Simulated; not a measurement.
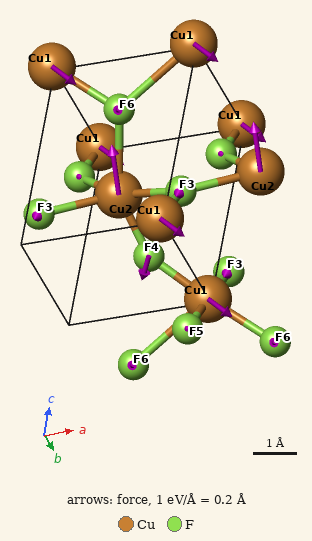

Starting geometry of a crystal of CuF2 (a generated structure, set up in P1) with the computed forces as purple arrows. Style: ball-and-stick. Shown: the cell of the calculation, from a free direction.

The start is a distorted structure.

The calculation used an electronic-structure code, DFT, PAW plane waves, r2SCAN+U. Set-up: plane-wave cutoff 500 eV; k-point mesh 5 × 4 × 4; occupations fermi dirac; smearing width 0.05 eV; collinear spin; U = 4.89 eV on Cu d; cell and atoms relaxed; at most 60 steps.

What follows when this structure is relaxed?

It isn't relaxed: the largest force vector, on Cu2, is 6.19 eV/Å. The final displacements follow the starting forces only in part (cosine between the two patterns 0.57). The largest move relative to the cell is that of Cu2, 0.31 Å roughly along [3 −1 2]. By element the largest moves are Cu 0.31 Å, F 0.25 Å. Cell: a 3.499 → 3.295 Å (−5.8 %), b 4.422 → 4.543 Å (+2.7 %), c 4.690 → 4.589 Å (−2.1 %), α 86.6° → 90.0°, β 79.8° → 83.9°, γ 93.0° → 90.0°. Volume −4.0 %. Some distances before and after: Cu2–F5 2.699 → 2.276 Å, Cu1–F4 2.638 → 2.276 Å, Cu1–F3 2.215 → 1.909 Å, Cu2–F3 1.999 → 2.276 Å. Among the angles between lasting bonds that change: F4–Cu2–F6 153.6° → 180.0°, F3–Cu2–F5 158.2° → 180.0°, Cu1–F4–Cu2 149.1° → 131.5°. The space group (tolerance 0.01 Å) goes from P1 (No. 1) to P2_1/c (No. 14). Over 7 accepted moves (9 points after the start) the energy falls by 286 meV per atom. The largest force component goes from 4.4 to 0.001 eV/Å. The pressure goes from 8.26 to 0.00 GPa. The line search rejected the trial step at point 3 of the run, counted from 0. The SCF was repeated once at an unchanged geometry on a basis and grid sized afresh for the cell, which shifted the energy by 0.7 meV per atom at most.

Run time: the run behind this (6 atoms in its input) took 4.4 min (wall time) on 2 threads of Intel Xeon Platinum 8488C (Sapphire Rapids), with a peak memory of 0.82 GiB. Command: `dft run input.yaml --threads 2 --pin off --max-ram 4096MiB --backend cpu --events-out ev --progress --plain --runs-dir out`. The host was shared, and the program was a development build.
